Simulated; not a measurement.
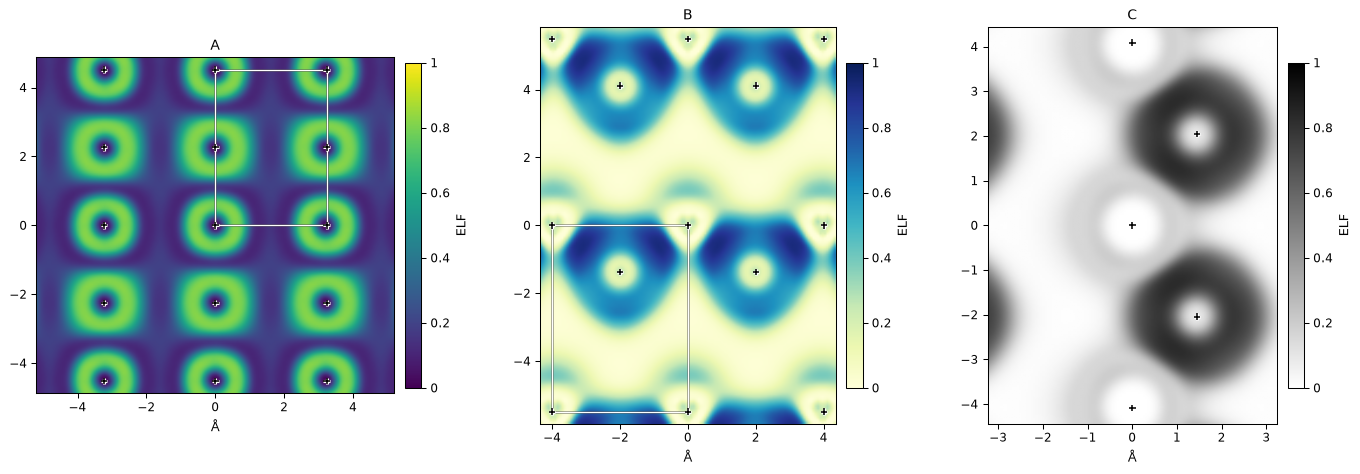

The ELF of 3 systems, each on a plane through atoms (crosses mark nuclei in the plane).

Level of theory: DFT, PBE, plane-wave PAW, default files, scalar-relativistic, frozen cores.

System 1: ZrN, the (100) plane of the conventional cell. Space group I4/mmm; computed pressure about 7 GPa in this cell; computed without spin polarisation.

```xyz
4
Lattice="2.2842 -2.2842 0.0000 2.2842 2.2842 0.0000 0.0000 0.0000 4.5228" Properties=species:S:1:pos:R:3 pbc="T T T"
Zr    0.0000    0.0000    0.0000
Zr    2.2842    0.0000    2.2614
N     2.2842    0.0000    0.0000
N     0.0000    0.0000    2.2614
```

System 2: ZnSe, the (101) plane of the conventional cell. Space group F-43m.

```yaml
crystal:
  lattice:
    - [5.77876, 0.00000, 0.00000]
    - [0.00000, 0.00000, -5.77876]
    - [0.00000, 5.77876, 0.00000]
  atoms:
    - { symbol: Zn, position: [0.50000, 0.50000, 0.00000] }
    - { symbol: Zn, position: [0.00000, 0.50000, 0.50000] }
    - { symbol: Zn, position: [0.00000, 0.00000, 0.00000] }
    - { symbol: Zn, position: [0.50000, 0.00000, 0.50000] }
    - { symbol: Se, position: [0.25000, 0.75000, 0.25000] }
    - { symbol: Se, position: [0.75000, 0.75000, 0.75000] }
    - { symbol: Se, position: [0.75000, 0.25000, 0.25000] }
    - { symbol: Se, position: [0.25000, 0.25000, 0.75000] }
```

System 3: AlAs, the (010) plane of the conventional cell. Space group I-4m2; computed pressure about 5 GPa in this cell.

```
CELL_PARAMETERS angstrom
2.83040 -2.83040 0.00000
2.83040 2.83040 0.00000
0.00000 0.00000 5.49098
ATOMIC_POSITIONS crystal
Al 0.00000 0.00000 0.00000
Al 0.50000 0.50000 0.50000
As 0.00000 0.50000 0.25000
As 0.50000 0.00000 0.75000
```

Which map belongs to which system?

Panel A is system 1, ZrN: the plane holds Zr and N. Zr–N (2.26 Å): the ELF peaks at about 0.80 in the valence shell of N, 0.7 Å from its nucleus, and drops to about 0.15 between the two atoms: no shared electron pair shows on this line. Panel B is system 3, AlAs: the plane holds Al and As. Al–As (2.43 Å): the ELF peaks at about 0.90 between the atoms; a shared electron pair. Panel C is system 2, ZnSe: the plane holds Zn and Se. Zn–Se (2.50 Å): the ELF is about 0.60 at the midpoint.

Run times: 3 timed runs behind this (inputs of 2 atoms) needed 26 to 50 s of wall time each, on one thread of Intel Xeon at 2.5 GHz (Skylake/Cascade Lake). Launch command: `dft run input.yaml --threads 1 --pin off --max-ram 3072MiB --backend cpu --events-out ev --progress --plain --runs-dir out`. The hosts were shared, so the times are rough. The program was a development build.
